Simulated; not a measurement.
Al₂₀F: nudged elastic band (part 1 of 3)

- system: Al₂₀F (slab, 21 atoms in the cell)
- method: DFT PBE, scalar-relativistic, plane waves, PAW, no spin polarisation

The input holds or restrains some coordinates. It belongs to a series of runs on one base structure; here: band between the two ends. Figures and captions count atoms from 1; the log counts them from 0 in places.

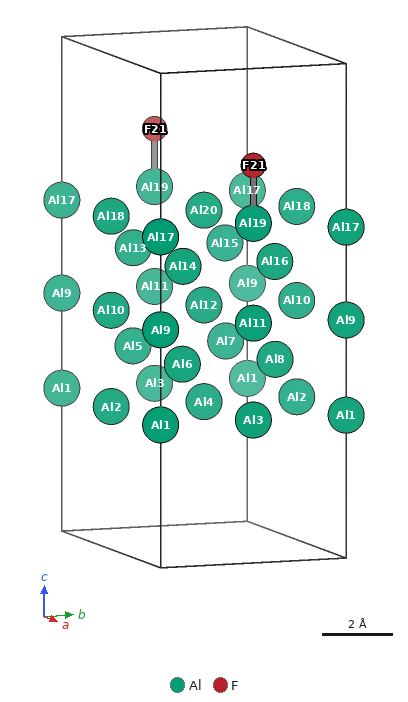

*The structure as given in the input (ball-and-stick view of the cell of the calculation, with the vacuum cut short, seen slightly off an axis; atoms are numbered from 1 in the order of the input). An atom can appear more than once, as a periodic image.*

Input file:
```yaml
crystal:
  lattice:
    - [8.1, 0.0, 0.0]
    - [0.0, 5.727565, 0.0]
    - [0.0, 0.0, 17.727565]
  atoms:
    - { symbol: Al, position: [0.0, 0.0, 0.0564093] }
    - { symbol: Al, position: [0.5, 0.0, 0.0564093] }
    - { symbol: Al, position: [0.0, 0.5, 0.0564093] }
    - { symbol: Al, position: [0.5, 0.5, 0.0564093] }
    - { symbol: Al, position: [0.25, 0.25, 0.1371813] }
    - { symbol: Al, position: [0.75, 0.25, 0.1371813] }
    - { symbol: Al, position: [0.25, 0.75, 0.1371813] }
    - { symbol: Al, position: [0.75, 0.75, 0.1371813] }
    - { symbol: Al, position: [1.645e-05, 3.194e-05, 0.2129675] }
    - { symbol: Al, position: [0.49992546, -5.8e-06, 0.21488182] }
    - { symbol: Al, position: [-1.151e-05, 0.5000164, 0.21579103] }
    - { symbol: Al, position: [0.49994611, 0.50001641, 0.21554487] }
    - { symbol: Al, position: [0.24767241, 0.25291883, 0.29848136] }
    - { symbol: Al, position: [0.75223333, 0.25284214, 0.29843376] }
    - { symbol: Al, position: [0.24762845, 0.74717948, 0.29847787] }
    - { symbol: Al, position: [0.75225781, 0.74720446, 0.29841598] }
    - { symbol: Al, position: [-3.513e-05, 5.659e-05, 0.36592924] }
    - { symbol: Al, position: [0.49997706, 1.214e-05, 0.36973853] }
    - { symbol: Al, position: [-0.0001813, 0.50001439, 0.38015725] }
    - { symbol: Al, position: [0.50002937, 0.50006567, 0.37158636] }
    - { symbol: F, position: [-0.00125027, 0.50043808, 0.47542666] }
basis:
  ecutwfc: 420.0
kpoints:
  mp_grid: { grid: [3, 4, 1] }
hamiltonian:
  xc: pbe
scf:
  occupations: { method: gaussian, width: 0.05 }
  lower_state_search: "off"
neb:
  images: 5
  f_tol: 0.05
  initial_path: linear
  max_iterations: 31
  constraints: [{ sites: [0, 1, 2, 3, 4, 5, 6, 7] }]
  final_atoms:
    - { symbol: Al, position: [0.0, 0.0, 0.0564093] }
    - { symbol: Al, position: [0.5, 0.0, 0.0564093] }
    - { symbol: Al, position: [0.0, 0.5, 0.0564093] }
    - { symbol: Al, position: [0.5, 0.5, 0.0564093] }
    - { symbol: Al, position: [0.25, 0.25, 0.1371813] }
    - { symbol: Al, position: [0.75, 0.25, 0.1371813] }
    - { symbol: Al, position: [0.25, 0.75, 0.1371813] }
    - { symbol: Al, position: [0.75, 0.75, 0.1371813] }
    - { symbol: Al, position: [-1.151e-05, 1.639e-05, 0.21579103] }
    - { symbol: Al, position: [0.49994611, 1.64e-05, 0.21554487] }
    - { symbol: Al, position: [1.645e-05, 0.50003193, 0.2129675] }
    - { symbol: Al, position: [0.49992546, 0.49999419, 0.21488182] }
    - { symbol: Al, position: [0.24762845, 0.24717947, 0.29847787] }
    - { symbol: Al, position: [0.75225781, 0.24720445, 0.29841598] }
    - { symbol: Al, position: [0.24767241, 0.75291882, 0.29848136] }
    - { symbol: Al, position: [0.75223333, 0.75284213, 0.29843376] }
    - { symbol: Al, position: [-0.0001813, 1.438e-05, 0.38015725] }
    - { symbol: Al, position: [0.50002937, 6.566e-05, 0.37158636] }
    - { symbol: Al, position: [-3.513e-05, 0.50005658, 0.36592924] }
    - { symbol: Al, position: [0.49997706, 0.50001213, 0.36973853] }
    - { symbol: F, position: [-0.00125027, 1.00043807, 0.47542666] }
  order_check: true
```

Machine: 2 threads of Intel Xeon (Sapphire Rapids), 16 GiB of memory available, shared host.

Run as:
```bash
dft run input.yaml --threads 2 --pin off --max-ram 5120MiB --backend cpu --events-out ev --progress --plain --runs-dir out
```

What the program printed:
```
Warning: neb: disabling space-group detection — the band's intermediate images generally break the endpoint symmetry, so no spatial operation reduces the k-mesh or symmetrises the density, except that a semilocal band can use its path's symmetry ahead of convergence; time reversal is kept, so that k and −k are solved as one point where they differ and the mesh holds both, and exact exchange and, on two spinor components, a DFT+U term hold to it where the run has them: on two components no moment then forms, and a state that bears one, which a typed moment (crystal.atoms[].spin; refused beside efield: under a hybrid functional) reaches, can lie lower, under hf by electronvolts; crystal.symmetry.detect: false (a key that needs symmetry detection or time reversal refuses this as the deck is read) with time_reversal: false beside it drops time reversal too
Engine: dft, x86_64-unknown-linux-gnu
Pseudopotentials: kind: paw
Pseudopotential: Al, paw, valence charge 3, recommended cutoff 420 eV (normal), Al.paw
Pseudopotential: F, paw, valence charge 7, recommended cutoff 420 eV (normal), F.paw
Functional definition: PBE
  parameter kappa = 0.804
  parameter beta = 0.06672455060314922
  exchange = pbe_x(kappa = kappa, mu = beta*pi^2/3)
  correlation = pbe_c(beta = beta)
parallel-image band execution: 2 concurrent image workers
NEB image 0
Crystal: 21 atoms, lattice volume = 822.440 Å³
Basis set: ecut = 420 eV, 16151 PW (Γ), exchange–correlation on 120×80×240 points (8 copies of the dense FFT grid, shifted against one another)
Bands: 55, of which v1, the nominal top of the filled ones, is band 34 counted from 1 (33 counted from 0)
Symmetry: 1 space group operations
k-points: 7 of 12 (time reversal used)
Non-local potential: Al, projectors of the file, l = 0: 2, l = 1: 2, l = 2: 1
Non-local potential: F, projectors of the file, l = 0: 2, l = 1: 2, l = 2: 1
PAW form: soft (Blöchl's): semilocal exchange-correlation on the pseudo side does not see the compensation charge
PAW one-centre angular grid: Al, 110 points (default); XC on 64 Gauss nodes
PAW one-centre angular grid: F, 110 points (default); XC on 64 Gauss nodes
Initial density: superposition of atomic densities (neutral atoms: chi_scale 0, normalization atom), corrected by the library's trained network
Initial wavefunctions: pseudopotential atomic-orbital guess
Functional: x = pbe(κ = 0.804, μ = 0.2195149727645171), c = pbe(β = 0.06672455060314922)
SCF iter   1: F=—  HF=-11554.348980 eV  |F-HF|=—  |Δ(HF+E_count)|=         —  Δρ=2.71e-3  dr2=1.18e0  ethr=1.77e-3  ⟨swp⟩=8.4  Hψ=2179  notcnv=0  defer=11
preconditioner: auto → LDOS  [metal: Δε(μ)=0.034 eV  Ē_g=6.321 eV  σ=0.050 eV  W_gap=0.36  n_scr=84 (ndim 8)  ℏωp=10.4 eV  f_vac=0.429  D(μ)=15.71/eV (n_scr^D=84)  β→1.0]
SCF iter   2: F=—  HF=-11554.275110 eV  |F-HF|=—  |Δ(HF+E_count)|=   7.39e-2  Δρ=1.47e-3  dr2=3.05e-2  ethr=1.77e-3  ⟨swp⟩=1.0  Hψ=448  notcnv=0  defer=30
SCF iter   3: F=—  HF=-11554.274684 eV  |F-HF|=—  |Δ(HF+E_count)|=   4.26e-4  Δρ=6.70e-4  dr2=2.79e-2  ethr=4.55e-5  ⟨swp⟩=2.0  Hψ=550  notcnv=0  defer=102
SCF iter   4: F=—  HF=-11554.273474 eV  |F-HF|=—  |Δ(HF+E_count)|=   1.21e-3  Δρ=3.45e-4  dr2=2.76e-3  ethr=4.16e-5  ⟨swp⟩=2.0  Hψ=403  notcnv=0  defer=102
SCF iter   5: F=—  HF=-11554.273267 eV  |F-HF|=—  |Δ(HF+E_count)|=   2.07e-4  Δρ=1.84e-4  dr2=4.45e-4  ethr=4.11e-6  ⟨swp⟩=2.1  Hψ=522  notcnv=0  defer=101
SCF iter   6: F=—  HF=-11554.273222 eV  |F-HF|=—  |Δ(HF+E_count)|=   4.47e-5  Δρ=7.59e-5  dr2=1.21e-4  ethr=6.64e-7  ⟨swp⟩=2.0  Hψ=444  notcnv=0  defer=101
SCF iter   7: F=—  HF=-11554.273218 eV  |F-HF|=—  |Δ(HF+E_count)|=   4.00e-6  Δρ=1.99e-5  dr2=5.92e-6  ethr=1.81e-7  ⟨swp⟩=2.0  Hψ=460  notcnv=0  defer=99
SCF iter   8: F=—  HF=-11554.273522 eV  |F-HF|=—  |Δ(HF+E_count)|=   3.04e-4  Δρ=7.25e-6  dr2=1.13e-6  ethr=8.84e-9  ⟨swp⟩=3.0  Hψ=664  notcnv=0  defer=97
SCF iter   9: F=-11554.273522 eV  HF=-11554.273522 eV  |F-HF|=3.51e-8  |Δ(HF+E_count)|=   1.35e-8  Δρ=2.24e-6  dr2=8.67e-8  ethr=1.49e-10  ⟨swp⟩=4.0  Hψ=1516  notcnv=0
SCF 1 converged in 9 iterations: F = -11554.273522 eV  dr2 = 8.67e-8
  greatest PAW one-centre occupation: 0.931 electrons in one spin orbital (limit 2), on the F atom at site 20 (counted from 0), in its partial waves of l = 0
NSCF: frozen V_eff on 7 k-points
NEB image 6
SCF iter   1: F=—  HF=-11554.349985 eV  |F-HF|=—  |Δ(HF+E_count)|=         —  Δρ=2.71e-3  dr2=1.19e0  ethr=1.77e-3  ⟨swp⟩=8.7  Hψ=2250  notcnv=0  defer=6
preconditioner: auto → LDOS  [metal: Δε(μ)=0.035 eV  Ē_g=6.321 eV  σ=0.050 eV  W_gap=0.36  n_scr=84 (ndim 8)  ℏωp=10.4 eV  f_vac=0.429  D(μ)=15.71/eV (n_scr^D=84)  β→1.0]
SCF iter   2: F=—  HF=-11554.275550 eV  |F-HF|=—  |Δ(HF+E_count)|=   7.44e-2  Δρ=1.48e-3  dr2=3.21e-2  ethr=1.77e-3  ⟨swp⟩=1.0  Hψ=448  notcnv=0  defer=27
SCF iter   3: F=—  HF=-11554.274662 eV  |F-HF|=—  |Δ(HF+E_count)|=   8.88e-4  Δρ=6.57e-4  dr2=2.77e-2  ethr=4.78e-5  ⟨swp⟩=2.0  Hψ=550  notcnv=0  defer=101
SCF iter   4: F=—  HF=-11554.273536 eV  |F-HF|=—  |Δ(HF+E_count)|=   1.13e-3  Δρ=3.32e-4  dr2=4.53e-3  ethr=4.13e-5  ⟨swp⟩=2.0  Hψ=353  notcnv=0  defer=101
SCF iter   5: F=—  HF=-11554.273265 eV  |F-HF|=—  |Δ(HF+E_count)|=   2.71e-4  Δρ=1.73e-4  dr2=5.13e-4  ethr=6.75e-6  ⟨swp⟩=2.0  Hψ=490  notcnv=0  defer=101
SCF iter   6: F=—  HF=-11554.273227 eV  |F-HF|=—  |Δ(HF+E_count)|=   3.80e-5  Δρ=7.31e-5  dr2=1.20e-4  ethr=7.66e-7  ⟨swp⟩=2.0  Hψ=481  notcnv=0  defer=100
SCF iter   7: F=—  HF=-11554.273218 eV  |F-HF|=—  |Δ(HF+E_count)|=   8.64e-6  Δρ=2.02e-5  dr2=6.06e-6  ethr=1.79e-7  ⟨swp⟩=2.0  Hψ=440  notcnv=0  defer=100
SCF iter   8: F=—  HF=-11554.273522 eV  |F-HF|=—  |Δ(HF+E_count)|=   3.04e-4  Δρ=7.53e-6  dr2=1.35e-6  ethr=9.04e-9  ⟨swp⟩=2.6  Hψ=626  notcnv=0  defer=96
SCF iter   9: F=-11554.273522 eV  HF=-11554.273522 eV  |F-HF|=4.16e-8  |Δ(HF+E_count)|=   2.10e-8  Δρ=2.25e-6  dr2=9.33e-8  ethr=1.49e-10  ⟨swp⟩=4.0  Hψ=1568  notcnv=0
SCF 2 converged in 9 iterations: F = -11554.273522 eV  dr2 = 9.33e-8
NSCF: frozen V_eff on 7 k-points
NEB end point (image 0): max|allowed force component| = 2.700e-3 eV/Å (the criterion of neb.relax_end_points is 1.000e-2)
NEB end point (image 6): max|allowed force component| = 2.700e-3 eV/Å (the criterion of neb.relax_end_points is 1.000e-2)
NEB image 1
SCF iter   1: F=—  HF=-11554.217839 eV  |F-HF|=—  |Δ(HF+E_count)|=         —  Δρ=2.86e-3  dr2=1.39e0  ethr=1.77e-3  ⟨swp⟩=8.6  Hψ=2201  notcnv=0  defer=10
preconditioner: auto → LDOS  [metal: Δε(μ)=0.046 eV  Ē_g=6.287 eV  σ=0.050 eV  W_gap=0.47  n_scr=84 (ndim 8)  ℏωp=10.4 eV  f_vac=0.429  D(μ)=14.85/eV (n_scr^D=84)  β→1.0]
SCF iter   2: F=—  HF=-11554.136267 eV  |F-HF|=—  |Δ(HF+E_count)|=   8.16e-2  Δρ=1.76e-3  dr2=5.50e-2  ethr=1.77e-3  ⟨swp⟩=1.0  Hψ=448  notcnv=0  defer=42
SCF iter   3: F=—  HF=-11554.132498 eV  |F-HF|=—  |Δ(HF+E_count)|=   3.77e-3  Δρ=6.85e-4  dr2=2.87e-2  ethr=8.20e-5  ⟨swp⟩=2.0  Hψ=556  notcnv=0  defer=102
SCF iter   4: F=—  HF=-11554.131498 eV  |F-HF|=—  |Δ(HF+E_count)|=   1.00e-3  Δρ=3.14e-4  dr2=8.06e-3  ethr=4.29e-5  ⟨swp⟩=1.4  Hψ=284  notcnv=0  defer=102
[...]
NEB image 2
preconditioner: auto → LDOS  [insulator: Δε(μ)=0.088 eV  Ē_g=6.248 eV  σ=0.050 eV  W_gap=0.67  n_scr=84 (ndim 8)  ℏωp=10.4 eV  f_vac=0.428  D(μ)=12.44/eV (n_scr^D=66)  ε∞_Penn≈3.8  β→1.0]
NEB image 3
preconditioner: auto → LDOS  [insulator: Δε(μ)=0.115 eV  Ē_g=6.233 eV  σ=0.050 eV  W_gap=0.69  n_scr=84 (ndim 8)  ℏωp=10.4 eV  f_vac=0.427  D(μ)=11.97/eV (n_scr^D=66)  ε∞_Penn≈3.8  β→1.0]
NEB image 4
preconditioner: auto → LDOS  [insulator: Δε(μ)=0.087 eV  Ē_g=6.248 eV  σ=0.050 eV  W_gap=0.67  n_scr=84 (ndim 8)  ℏωp=10.4 eV  f_vac=0.428  D(μ)=12.46/eV (n_scr^D=66)  ε∞_Penn≈3.8  β→1.0]
NEB image 5
preconditioner: auto → LDOS  [metal: Δε(μ)=0.046 eV  Ē_g=6.288 eV  σ=0.050 eV  W_gap=0.46  n_scr=84 (ndim 8)  ℏωp=10.4 eV  f_vac=0.429  D(μ)=14.88/eV (n_scr^D=84)  β→1.0]
NEB iter   1: max|band force component| = 2.151e0 eV/Å  barrier→ = 0.8913 eV  barrier← = 0.8913 eV  Δτ_max = 0.2000 Å  (64 SCF iters)
NEB image 1
Initial density: handed on by an earlier stage of this run
Initial wavefunctions: those handed on with the density
preconditioner: auto → LDOS  [metal: Δε(μ)=0.043 eV  Ē_g=6.273 eV  σ=0.050 eV  W_gap=0.45  n_scr=84 (ndim 8)  ℏωp=10.4 eV  f_vac=0.430  D(μ)=16.14/eV (n_scr^D=88)  β→1.0]
NEB image 2
preconditioner: auto → LDOS  [insulator: Δε(μ)=0.104 eV  Ē_g=6.274 eV  σ=0.050 eV  W_gap=0.67  n_scr=84 (ndim 8)  ℏωp=10.4 eV  f_vac=0.430  D(μ)=12.91/eV (n_scr^D=66)  ε∞_Penn≈3.8  β→1.0]
NEB image 3
preconditioner: auto → LDOS  [insulator: Δε(μ)=0.095 eV  Ē_g=6.263 eV  σ=0.050 eV  W_gap=0.53  n_scr=84 (ndim 8)  ℏωp=10.4 eV  f_vac=0.428  D(μ)=11.64/eV (n_scr^D=62)  ε∞_Penn≈3.8  β→1.0]
  greatest PAW one-centre occupation: 0.932 electrons in one spin orbital (limit 2), on the F atom at site 20 (counted from 0), in its partial waves of l = 0
NEB image 4
preconditioner: auto → LDOS  [insulator: Δε(μ)=0.104 eV  Ē_g=6.274 eV  σ=0.050 eV  W_gap=0.67  n_scr=84 (ndim 8)  ℏωp=10.4 eV  f_vac=0.430  D(μ)=12.92/eV (n_scr^D=66)  ε∞_Penn≈3.8  β→1.0]
NEB image 5
preconditioner: auto → LDOS  [metal: Δε(μ)=0.043 eV  Ē_g=6.273 eV  σ=0.050 eV  W_gap=0.45  n_scr=84 (ndim 8)  ℏωp=10.4 eV  f_vac=0.430  D(μ)=16.17/eV (n_scr^D=88)  β→1.0]
NEB iter   2: max|band force component| = 1.524e0 eV/Å  barrier→ = 0.4384 eV  barrier← = 0.4384 eV  Δτ_max = 0.2000 Å  (43 SCF iters)
[... from here on the SCF iterations and repeated set-up lines of each step are left out, up to the last step ...]
NEB image 1
NEB image 2
NEB image 3
NEB image 4
NEB image 5
NEB iter   3: max|band force component| = 2.173e0 eV/Å  barrier→ = 0.3451 eV  barrier← = 0.3451 eV  Δτ_max = 0.1006 Å  (43 SCF iters)
NEB image 1
NEB image 2
NEB image 3
NEB image 4
NEB image 5
NEB iter   4: max|band force component| = 5.792e-1 eV/Å  barrier→ = 0.2390 eV  barrier← = 0.2390 eV  Δτ_max = 0.1817 Å  (43 SCF iters)
NEB image 1
NEB image 2
NEB image 3
NEB image 4
NEB image 5
NEB iter   5: max|band force component| = 2.005e-1 eV/Å  barrier→ = 0.2054 eV  barrier← = 0.2054 eV  CI = image 3  Δτ_max = 0.1991 Å  (38 SCF iters)
NEB image 1
NEB image 2
NEB image 3
NEB image 4
NEB image 5
NEB iter   6: max|band force component| = 5.113e-1 eV/Å  barrier→ = 0.2196 eV  barrier← = 0.2196 eV  CI = image 3  Δτ_max = 0.1002 Å  (38 SCF iters)
NEB image 1
NEB image 2
NEB image 3
NEB image 4
NEB image 5
NEB iter   7: max|band force component| = 4.538e-1 eV/Å  barrier→ = 0.2232 eV  barrier← = 0.2232 eV  CI = image 3  Δτ_max = 0.0999 Å  (37 SCF iters)
NEB image 1
NEB image 2
NEB image 3
NEB image 4
NEB image 5
NEB iter   8: max|band force component| = 1.110e-1 eV/Å  barrier→ = 0.2093 eV  barrier← = 0.2093 eV  CI = image 3  Δτ_max = 0.2000 Å  (37 SCF iters)
NEB image 1
NEB image 2
NEB image 3
NEB image 4
NEB image 5
NEB iter   9: max|band force component| = 1.443e0 eV/Å  barrier→ = 0.3365 eV  barrier← = 0.3365 eV  CI = image 4  Δτ_max = 0.0998 Å  (33 SCF iters)
NEB image 1
NEB image 2
NEB image 3
NEB image 4
NEB image 5
NEB iter  10: max|band force component| = 8.688e-1 eV/Å  barrier→ = 0.2606 eV  barrier← = 0.2606 eV  CI = image 4  Δτ_max = 0.2000 Å  (36 SCF iters)
NEB image 1
NEB image 2
NEB image 3
NEB image 4
NEB image 5
```

Run time: the PBE path search behind this (21 atoms in its input) took 24 min on 2 threads of Intel Xeon Platinum 8488C (Sapphire Rapids). The machine was shared with other jobs. The program was a development build.
